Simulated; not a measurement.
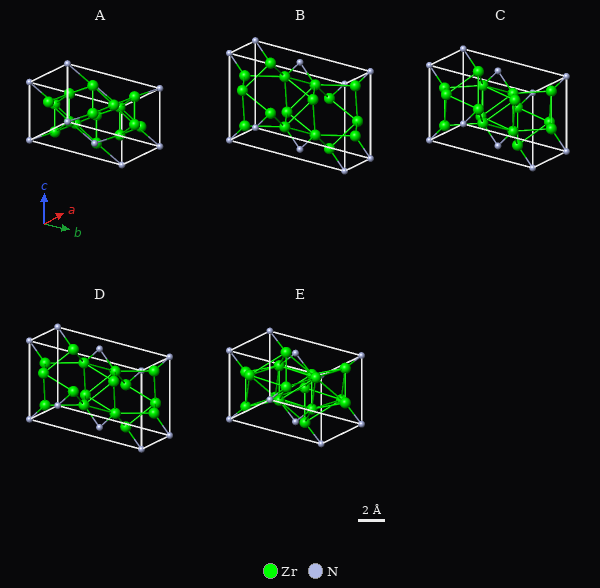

5 geometries from one relaxation of a crystal of Zr$_{5}$N (a generated structure, set up in Cmmm) (coarse preliminary run), in shuffled order. The picture is a ball-and-stick view of the conventional cell (2 times the calculation's cell), seen from a free direction. Lengths and directions refer to the drawn axes.

All numbers below come from an electronic-structure code, DFT PBE, scalar-relativistic, plane waves, PAW. (plane-wave cutoff 420 eV; k-point mesh 4 × 4 × 4; occupations gaussian; smearing width 0.1 eV; no spin polarisation; cell and atoms relaxed; force threshold 0.04 eV/Å; at most 70 steps)

**Order the frames from highest to lowest energy.**

A, E, C, D, B. They are steps 0, 5, 13, 16, 25, at +2763 meV per atom, +239 meV per atom, +98.1 meV per atom, +47.3 meV per atom relative to the last. The largest moves relative to the cell, 1.62 Å, are those of Zr atoms. N stays in place. The volume changes by +27.0 %, with a 4.976 → 3.382 Å (−32.0 %), b 8.956 → 11.167 Å (+24.7 %), c 4.853 → 7.274 Å (+49.9 %). Some distances before and after: Zr–Zr 2.333 → 4.612 Å, Zr–Zr 4.910 → 2.951 Å, Zr–Zr 2.324 → 4.192 Å, Zr–Zr 3.432 → 5.231 Å. New near contacts form: Zr–Zr (4.91 → 2.95 Å). Near contacts open: Zr–Zr (2.32 → 4.19 Å), Zr–Zr (2.33 → 4.61 Å). Among the angles between lasting bonds that change: Zr–Zr–Zr 160.3° → 65.4°, Zr–Zr–N 81.3° → 125.6°, Zr–N–Zr 125.5° → 87.5°. The space group stays Cmmm (No. 65). After 21 accepted moves (25 points after the start) the energy has fallen by 2763 meV per atom. The largest force component goes from 4.7 to 0.019 eV/Å. Pressure: 40.04 GPa at the start and 0.01 GPa at the end. The line search rejected the trial step at point 23 of the run, counted from 0. At 3 points the geometry stayed and the basis and grid were re-selected for the new cell (energy shift of 26.5 meV per atom at most each time).

The PBE cell relaxation behind this (6 atoms in its input) took 2.2 min on one thread of Intel Xeon Platinum 8375C (Ice Lake), with a peak memory of 0.49 GiB. Command: `dft run input.yaml --threads 1 --pin off --max-ram 2560MiB --backend cpu --events-out ev --progress --plain --runs-dir out`. The host was shared with other jobs. The program was a development build.
